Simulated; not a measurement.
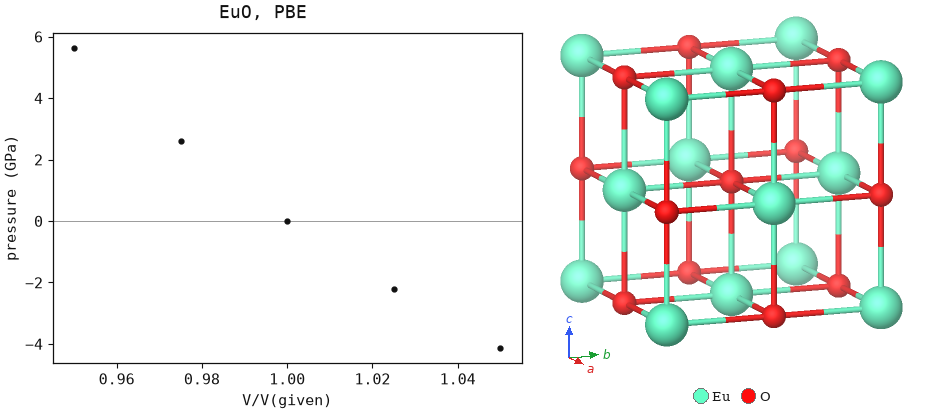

Computed with an electronic-structure code: periodic Kohn-Sham DFT of a crystal at fixed atoms, scaled to the stated factor times the given cell; pressure positive in compression. Level: PBE, collinear spin. The state reached is ferromagnetic.

| setting | value |
| --- | --- |
| method | frozen-core PAW |
| relativity | scalar |
| k mesh | 14×14×14 |
| occupations | Fermi–Dirac |
| smearing width | 0.05 eV |
| wave cutoff | 420 eV |
| PAW set | soft_2 |

Cell as given: a = 3.579 Å, b = 3.579 Å, c = 3.579 Å, α = 60.00°, β = 60.00°, γ = 60.00°; 2 atoms.

Figure. Pressure against V/V(given) for EuO, space group Fm-3m (No. 225) (cell built by us, not taken from a database). The conventional cell is drawn beside the plot.

V(given) is 16.20 Å³/atom.

The pressure falls from 5.633 GPa at V/V(given) 0.950 to −4.134 GPa at 1.050, and changes sign near 1.000. The volume at zero pressure from a fit of the pressures is 16.2 Å³/atom. The bulk modulus from that fit is 96.7 GPa.

Caveats: no spin-orbit coupling on heavy atoms; open f shell, the state may not be the lowest; semilocal functional can close the gap of open d or f salts.

One of the inputs:
```
crystal:
  lattice:
    - [0.0, 2.5303827896, 2.5303827896]
    - [2.5303827896, 0.0, 2.5303827896]
    - [2.5303827896, 2.5303827896, 0.0]
  atoms:
    - { symbol: Eu, position: [0.0, 0.0, 0.0], spin: 7.0 }
    - { symbol: O, position: [0.5, 0.5, 0.5] }
magnetization:
  spin_polarized: true
kpoints:
  mp_grid: { grid: [14, 14, 14] }
  band_path:
    path:
      - [0.0, 0.0, 0.0]
      - [0.5, 0.0, 0.5]
      - [0.625, 0.25, 0.625]
      - [0.375, 0.375, 0.75]
      - [0.0, 0.0, 0.0]
      - [0.5, 0.5, 0.5]
      - [0.5, 0.25, 0.75]
      - [0.5, 0.0, 0.5]
    npoints: 8
scf:
  occupations: { method: fermi_dirac, width: 0.05 }
hamiltonian:
  xc: pbe
  pseudopotentials: { kind: paw }
output:
  forces: true
  stress: true
  eigenvalues: true
  efg: { contact_densities: true }
  populations: true
  bader: true
  dos: { projected: true, de: 0.2, e_range: [-14, 8] }
```

Run times: 5 timed runs behind this (inputs of 2 atoms) needed 11 to 21 s of wall time each (median 12 s), on one thread (processor not recorded). The program was a development build.
